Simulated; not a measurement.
## Single-point calculation of Hf32O64 (part 2 of 2)

Hf32O64 (96 atoms in the cell); DFT, HSE06, PAW, plane waves; cutoff 420 eV, 1×1×1 k-mesh, Fermi–Dirac smearing of 0.01 eV. The structure was built on a prototype by a generator.

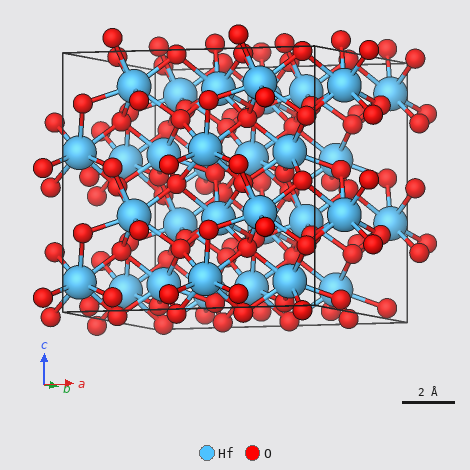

The input geometry (ball-and-stick view of the cell of the calculation, seen at an oblique angle; bonded neighbours outside the cell are drawn too).

**Output, continued**
```
SCF iter   1: F=—  HF=-539576.653787 eV  |F-HF|=—  |Δ(HF+E_count)|=         —  Δρ=1.39e-4  dr2=1.22e-4  ethr=6.75e-6  ⟨swp⟩=3.0  Hψ=1471  notcnv=0
preconditioner: auto → none  [insulator: Δε(μ)=6.235 eV  Ē_g=21.382 eV  σ=0.010 eV  W_gap=1.00  n_scr=400 (ndim 8)  ℏωp=38.7 eV  f_vac=0.045  D(μ)=0.00/eV (n_scr^D=0)]
SCF iter   2: F=—  HF=-539576.653918 eV  |F-HF|=—  |Δ(HF+E_count)|=   1.31e-4  Δρ=5.84e-5  dr2=2.14e-5  ethr=9.23e-9  ⟨swp⟩=5.0  Hψ=2460  notcnv=0
SCF iter   3: F=—  HF=-539576.653917 eV  |F-HF|=—  |Δ(HF+E_count)|=   1.03e-6  Δρ=2.42e-5  dr2=1.99e-6  ethr=1.37e-9  ⟨swp⟩=3.0  Hψ=1563  notcnv=0
SCF iter   4: F=—  HF=-539576.653930 eV  |F-HF|=—  |Δ(HF+E_count)|=   1.22e-5  Δρ=1.28e-5  dr2=1.18e-6  ethr=9.58e-11  ⟨swp⟩=6.0  Hψ=2647  notcnv=0
SCF iter   5: F=-539576.653929 eV  HF=-539576.653929 eV  |F-HF|=3.84e-9  |Δ(HF+E_count)|=   4.91e-7  Δρ=8.10e-7  dr2=1.60e-8  ethr=9.58e-11  ⟨swp⟩=4.0  Hψ=1824  notcnv=0
SCF 3 converged in 5 iterations: F = -539576.653929 eV  dr2 = 1.60e-8
  Residual-converged pass: ⟨swp⟩=3.0  Hψ=1471  notcnv=0  max |occ|·‖R‖ = 2.9e-6 eV (tolerance 3.1e-6 eV)  dr2=1.66e-8  dr2_onsite=9.50e-10  max |Δocc| = 0.0e0
hybrid outer 2: dexx = +6.691e-5 eV, tail = 1.66e-6 eV, Δε = 8.20e-3 eV (about 2.16e-4 eV left of the loop's levels), ΔF = 2.94e-3 eV/Å (tail 1.07e-3)
SCF iter   1: F=—  HF=-539576.653921 eV  |F-HF|=—  |Δ(HF+E_count)|=         —  Δρ=4.36e-6  dr2=1.89e-7  ethr=6.81e-10  ⟨swp⟩=14.0  Hψ=1951  notcnv=0
preconditioner: auto → none  [insulator: Δε(μ)=6.237 eV  Ē_g=21.384 eV  σ=0.010 eV  W_gap=1.00  n_scr=400 (ndim 8)  ℏωp=38.7 eV  f_vac=0.045  D(μ)=0.00/eV (n_scr^D=0)]
SCF iter   2: F=-539576.653921 eV  HF=-539576.653921 eV  |F-HF|=9.31e-10  |Δ(HF+E_count)|=   6.23e-8  Δρ=8.94e-7  dr2=7.01e-9  ethr=1.97e-11 (applied; sched 1.49e-11)  ⟨swp⟩=4.0  Hψ=1812  notcnv=0
SCF 4 converged in 2 iterations: F = -539576.653921 eV  dr2 = 7.01e-9
  Residual-converged pass: ⟨swp⟩=2.0  Hψ=1338  notcnv=0  max |occ|·‖R‖ = 3.5e-6 eV (tolerance 3.6e-6 eV)  dr2=6.95e-9  dr2_onsite=6.69e-10  max |Δocc| = 0.0e0
hybrid outer 3: dexx = +3.666e-8 eV, tail = 1.80e-8 eV, Δε = 9.43e-5 eV (about 1.46e-5 eV left of the loop's levels), ΔF = 1.03e-4 eV/Å (tail 2.93e-4)
NSCF: frozen V_eff on 1 k-points
hybrid SCF converged: 3 outer / 15 inner (+4 warm-up), last move |dexx| = 3.67e-8 eV, tail = 1.80e-8 eV
Stability not checked: this state was not tested for a lower state beside it, because the functional holds exact exchange (a hybrid, or Hartree-Fock), whose exchange loop this test does not read (fock_operator; see scf.lower_state_search)
Free energy (F): -539576.653921 eV
Harris-Foulkes:  -539576.653921 eV  (|F-HF|=9.31e-10)
Internal energy: -539576.653921 eV  (E = F + TS)
E sigma→0 (E₀):  -539576.653921 eV
Fermi energy:    17.141743 eV
--- Per-component energies (eV) ---
  E_band       = -1909.423135
  E_kinetic    = 24690.785188
  E_local      = -187021.177760  (includes V_loc(G=0)·N_el)
  E_nonlocal   = -37252.571324
  E_hartree    = 85714.318910
  E_xc         = -11358.579878
  E_vxc        = -11510.535892  (∫ρ·V_xc dr)
  E_exx        = -4949.987808  (= α·E_x^exact, valence–valence)
  E_paw        = -229388.027316  (= ΣΔE_a)
  E_vpaw       = 47655.257595  (= ΣTr[D̂ρ^β])
  E_aug_tail   = 0.157151  (compensation charges beyond the density's cutoff)
  E_ewald      = -180046.729535
  E_core_change = 35.158468  (= ΣΔE_core)
  E_smearing   = -0.000000  (= −TS)
  E_closure    = -0.000016  (closes the sum)
  Σ components = -539576.653921   (vs F -539576.653921, Δ=0.00e0)
--- Forces (eV/Å), atoms counted from 1 ---
  atom   1  Hf    -0.01354617    -0.05860652     0.09358579
  atom   2  Hf    -0.01354617    -0.05860652     0.09358579
  atom   3  Hf    -0.01354617    -0.05860652     0.09358579
  atom   4  Hf    -0.01354617    -0.05860652     0.09358579
  atom   5  Hf    -0.01354617    -0.05860652     0.09358579
  atom   6  Hf    -0.01354617    -0.05860652     0.09358579
  atom   7  Hf    -0.01354617    -0.05860652     0.09358579
  atom   8  Hf    -0.01354617    -0.05860652     0.09358579
  atom   9  Hf     0.01354617     0.05860652     0.09358579
  atom  10  Hf     0.01354617     0.05860652     0.09358579
  atom  11  Hf     0.01354617     0.05860652     0.09358579
  atom  12  Hf     0.01354617     0.05860652     0.09358579
  atom  13  Hf     0.01354617     0.05860652     0.09358579
  atom  14  Hf     0.01354617     0.05860652     0.09358579
  atom  15  Hf     0.01354617     0.05860652     0.09358579
  atom  16  Hf     0.01354617     0.05860652     0.09358579
  atom  17  Hf    -0.01354617     0.05860652     0.09358579
  atom  18  Hf    -0.01354617     0.05860652     0.09358579
  atom  19  Hf    -0.01354617     0.05860652     0.09358579
  atom  20  Hf    -0.01354617     0.05860652     0.09358579
  atom  21  Hf    -0.01354617     0.05860652     0.09358579
  atom  22  Hf    -0.01354617     0.05860652     0.09358579
  atom  23  Hf    -0.01354617     0.05860652     0.09358579
  atom  24  Hf    -0.01354617     0.05860652     0.09358579
  atom  25  Hf     0.01354617    -0.05860652     0.09358579
  atom  26  Hf     0.01354617    -0.05860652     0.09358579
  atom  27  Hf     0.01354617    -0.05860652     0.09358579
  atom  28  Hf     0.01354617    -0.05860652     0.09358579
  atom  29  Hf     0.01354617    -0.05860652     0.09358579
  atom  30  Hf     0.01354617    -0.05860652     0.09358579
  atom  31  Hf     0.01354617    -0.05860652     0.09358579
  atom  32  Hf     0.01354617    -0.05860652     0.09358579
  atom  33  O     -0.01086230     0.01128727    -0.01446917
  atom  34  O     -0.01086230     0.01128727    -0.01446917
  atom  35  O     -0.01086230     0.01128727    -0.01446917
  atom  36  O     -0.01086230     0.01128727    -0.01446917
  atom  37  O     -0.01086230     0.01128727    -0.01446917
  atom  38  O     -0.01086230     0.01128727    -0.01446917
  atom  39  O     -0.01086230     0.01128727    -0.01446917
  atom  40  O     -0.01086230     0.01128727    -0.01446917
  atom  41  O      0.01086230    -0.01128727    -0.01446917
  atom  42  O      0.01086230    -0.01128727    -0.01446917
  atom  43  O      0.01086230    -0.01128727    -0.01446917
  atom  44  O      0.01086230    -0.01128727    -0.01446917
  atom  45  O      0.01086230    -0.01128727    -0.01446917
  atom  46  O      0.01086230    -0.01128727    -0.01446917
  atom  47  O      0.01086230    -0.01128727    -0.01446917
  atom  48  O      0.01086230    -0.01128727    -0.01446917
  atom  49  O     -0.01086230    -0.01128727    -0.01446917
  atom  50  O     -0.01086230    -0.01128727    -0.01446917
  atom  51  O     -0.01086230    -0.01128727    -0.01446917
  atom  52  O     -0.01086230    -0.01128727    -0.01446917
  atom  53  O     -0.01086230    -0.01128727    -0.01446917
  atom  54  O     -0.01086230    -0.01128727    -0.01446917
  atom  55  O     -0.01086230    -0.01128727    -0.01446917
  atom  56  O     -0.01086230    -0.01128727    -0.01446917
  atom  57  O      0.01086230     0.01128727    -0.01446917
  atom  58  O      0.01086230     0.01128727    -0.01446917
  atom  59  O      0.01086230     0.01128727    -0.01446917
  atom  60  O      0.01086230     0.01128727    -0.01446917
  atom  61  O      0.01086230     0.01128727    -0.01446917
  atom  62  O      0.01086230     0.01128727    -0.01446917
  atom  63  O      0.01086230     0.01128727    -0.01446917
  atom  64  O      0.01086230     0.01128727    -0.01446917
  atom  65  O      0.00223448     0.02863245    -0.07912377
  atom  66  O      0.00223448     0.02863245    -0.07912377
  atom  67  O      0.00223448     0.02863245    -0.07912377
  atom  68  O      0.00223448     0.02863245    -0.07912377
  atom  69  O      0.00223448     0.02863245    -0.07912377
  atom  70  O      0.00223448     0.02863245    -0.07912377
  atom  71  O      0.00223448     0.02863245    -0.07912377
  atom  72  O      0.00223448     0.02863245    -0.07912377
  atom  73  O      0.00223448    -0.02863245    -0.07912377
  atom  74  O      0.00223448    -0.02863245    -0.07912377
  atom  75  O      0.00223448    -0.02863245    -0.07912377
  atom  76  O      0.00223448    -0.02863245    -0.07912377
  atom  77  O      0.00223448    -0.02863245    -0.07912377
  atom  78  O      0.00223448    -0.02863245    -0.07912377
  atom  79  O      0.00223448    -0.02863245    -0.07912377
  atom  80  O      0.00223448    -0.02863245    -0.07912377
  atom  81  O     -0.00223448    -0.02863245    -0.07912377
  atom  82  O     -0.00223448    -0.02863245    -0.07912377
  atom  83  O     -0.00223448    -0.02863245    -0.07912377
  atom  84  O     -0.00223448    -0.02863245    -0.07912377
  atom  85  O     -0.00223448    -0.02863245    -0.07912377
  atom  86  O     -0.00223448    -0.02863245    -0.07912377
  atom  87  O     -0.00223448    -0.02863245    -0.07912377
  atom  88  O     -0.00223448    -0.02863245    -0.07912377
  atom  89  O     -0.00223448     0.02863245    -0.07912377
  atom  90  O     -0.00223448     0.02863245    -0.07912377
  atom  91  O     -0.00223448     0.02863245    -0.07912377
  atom  92  O     -0.00223448     0.02863245    -0.07912377
  atom  93  O     -0.00223448     0.02863245    -0.07912377
  atom  94  O     -0.00223448     0.02863245    -0.07912377
  atom  95  O     -0.00223448     0.02863245    -0.07912377
  atom  96  O     -0.00223448     0.02863245    -0.07912377
  max |Σ_I F_I| component: 2.29e-4 eV/Å
--- Band table (eV) ---
  k-point 0: bands = ["-48.9497", "-48.9426", "-48.9390", "-48.9390", "-48.9364", "-48.9364", "-48.9364", "-48.9364", "-48.9330", "-48.9330", ... 520 levels left out ..., "11.7972", "11.8461", "11.8461", "11.9473", "12.0452", "12.0452", "12.1062", "12.1251", "12.1251", "12.2960", "12.2960", "12.3129", "12.3129", "12.3352", "12.3538", "12.3800", "12.3878", "12.3878", "12.3953", "12.3953", "12.4051", "12.4051", "12.4667", "12.4667", "12.4667", "12.4667", "12.5070", "12.5384", "12.5545",
      "12.5545", "12.5545", "12.5545", "12.5547", "12.5547", "12.7313", "12.7505", "12.8361", "12.9570", "12.9899", "12.9899", "12.9920", "12.9920", "13.0266", "13.0266", "13.0339", "13.1588", "13.1588", "13.1588", "13.1588", "13.1787", "13.1899", "13.2435", "13.2435", "13.3025", "13.3097", "13.3097", "13.3108", "13.3108", "13.3108", "13.3108", "13.3669", "13.3669", "13.5496", "13.5496", "13.6007", "13.6262", "13.6262", "13.6444", "13.6444",
      "13.6884", "13.6884", "13.7567", "13.7567", "13.8424", "13.8526", "13.9102", "13.9817", "14.0274", "20.2639", "20.2639", "20.2803", "20.3741", "20.3741", "20.3960", "20.3960", "20.4177", "20.4177", "20.4177", "20.4177", "20.6487", "20.6761", "20.6761", "20.6890", "20.7476", "20.9091", "20.9091", "20.9570", "20.9570", "20.9570", "20.9570", "20.9900", "20.9900", "21.0185", "21.1035", "21.1306", "21.1306", "21.3906", "21.4155", "21.4265",
      "21.4265", "21.5053", "21.5053", "21.5588", "21.5820", "21.5820", "21.7204", "21.7436", "21.7927", "21.7927", "21.7927", "21.7927", "21.8006", "21.9025", "21.9025", "21.9490", "21.9490", "21.9672", "21.9740", "21.9740", "22.0567", "22.0567", "22.0755", "22.0755", "22.0755", "22.0755", "22.1736", "22.2159", "22.2361", "22.2361", "22.2506", "22.2826", "22.2826", "22.5163", "22.6398", "22.6398", "22.6795", "22.8092", "22.8092", "22.8436",
      "22.8436", "22.9158", "22.9158", "22.9158", "22.9158", "22.9311", "23.0440", "23.0440", "23.0440", "23.0440", "23.1654", "23.2489", "23.2863", "23.2863", "23.3003", "23.3193", "23.3580", "23.3788", "23.3788", "23.3877", "23.3877", "23.4514", "23.4514", "23.5391", "23.5706", "23.8109", "23.8109", "23.8943", "23.8943", "23.9219", "23.9219", "23.9475", "24.1495", "24.2700", "24.3056", "24.3056", "24.3235", "24.3411", "24.3411", "24.3411",
      "24.3411", "24.4014", "24.4021", "24.4021", "24.6956", "24.6956", "24.7196", "24.7196", "24.7196", "24.7196", "24.7507"]
--- Löwdin populations: 96 sites ---
  site symbol       q [e]
     0     Hf     24.4316
     1     Hf     24.4316
     2     Hf     24.4316
     3     Hf     24.4316
     4     Hf     24.4316
     5     Hf     24.4316
     6     Hf     24.4316
     7     Hf     24.4316
     8     Hf     24.4316
     9     Hf     24.4316
    10     Hf     24.4316
    11     Hf     24.4316
    12     Hf     24.4316
    13     Hf     24.4316
    14     Hf     24.4316
    15     Hf     24.4316
    16     Hf     24.4316
    17     Hf     24.4316
    18     Hf     24.4316
    19     Hf     24.4316
    20     Hf     24.4316
    21     Hf     24.4316
    22     Hf     24.4316
    23     Hf     24.4316
    24     Hf     24.4316
    25     Hf     24.4316
    26     Hf     24.4316
    27     Hf     24.4316
    28     Hf     24.4316
    29     Hf     24.4316
    30     Hf     24.4316
    31     Hf     24.4316
    32      O      6.7336
    33      O      6.7336
    34      O      6.7336
    35      O      6.7336
    36      O      6.7336
    37      O      6.7336
    38      O      6.7336
    39      O      6.7336
    40      O      6.7336
    41      O      6.7336
    42      O      6.7336
    43      O      6.7336
    44      O      6.7336
    45      O      6.7336
    46      O      6.7336
    47      O      6.7336
    48      O      6.7336
    49      O      6.7336
    50      O      6.7336
    51      O      6.7336
    52      O      6.7336
    53      O      6.7336
    54      O      6.7336
    55      O      6.7336
    56      O      6.7336
    57      O      6.7336
    58      O      6.7336
    59      O      6.7336
    60      O      6.7336
    61      O      6.7336
    62      O      6.7336
    63      O      6.7336
    64      O      6.7290
    65      O      6.7290
    66      O      6.7290
    67      O      6.7290
    68      O      6.7290
    69      O      6.7290
    70      O      6.7290
    71      O      6.7290
    72      O      6.7290
    73      O      6.7290
    74      O      6.7290
    75      O      6.7290
    76      O      6.7290
    77      O      6.7290
    78      O      6.7290
    79      O      6.7290
    80      O      6.7290
    81      O      6.7290
    82      O      6.7290
    83      O      6.7290
    84      O      6.7290
    85      O      6.7290
    86      O      6.7290
    87      O      6.7290
    88      O      6.7290
    89      O      6.7290
    90      O      6.7290
    91      O      6.7290
    92      O      6.7290
    93      O      6.7290
    94      O      6.7290
    95      O      6.7290
  spilling = 0.002785 (of n_electrons = 1216.000000)
```

**Key numbers**

```csv
quantity,value
outcome,converged
space group (tolerance 0.01 Å),Pca2₁ (29)
electrons treated,1216
free energy,−539576.6539 eV
Fermi energy,17.142 eV
largest force (length of the vector),0.111 eV/Å
hardware,"1 × NVIDIA GB300 Max-Q, 8 threads of Arm Neoverse-V2, 125 GiB of memory available, shared host"
wall time,1.8 min (CPU time 5.1 min)
peak memory,5.4 GiB
```

**Remarks**

Spin–orbit coupling is left out, which matters for Hf. The k-point mesh may be coarse for a cell of this size, so the results may not be converged.
